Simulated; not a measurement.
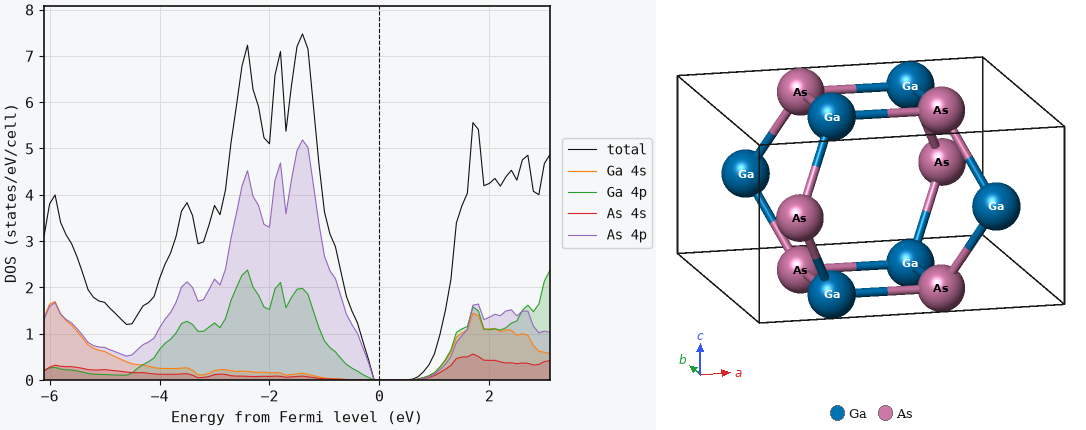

What does this figure show?

Density of states of GaAs, space group P4_2/mnm (No. 136), 8 atoms in the cell, beside the structure. Method: DFT PBE, scalar-relativistic, plane waves, PAW, no spin polarisation, 6×6×10 k mesh, 420 eV cutoff. Energies are counted from the Fermi level. The partial curves are projected on Löwdin-orthogonalised atomic shells.

There is a gap; over the k points computed it is 0.21 eV. By projected weight, the top eV of the valence band is As 4p (75 %) and Ga 4p (20 %); the bottom eV of the conduction band is Ga 4s (30 %), Ga 4p (30 %), As 4p (25 %) and As 4s (20 %).

The structure is an invented one, so it need not be a known or stable phase.

The PBE single point behind this (8 atoms in its input) needed 4.8 min (wall time) on one thread of Arm Neoverse V1, with a peak memory of 1.3 GiB. The host was shared, so the time is rough. The program was a development build.
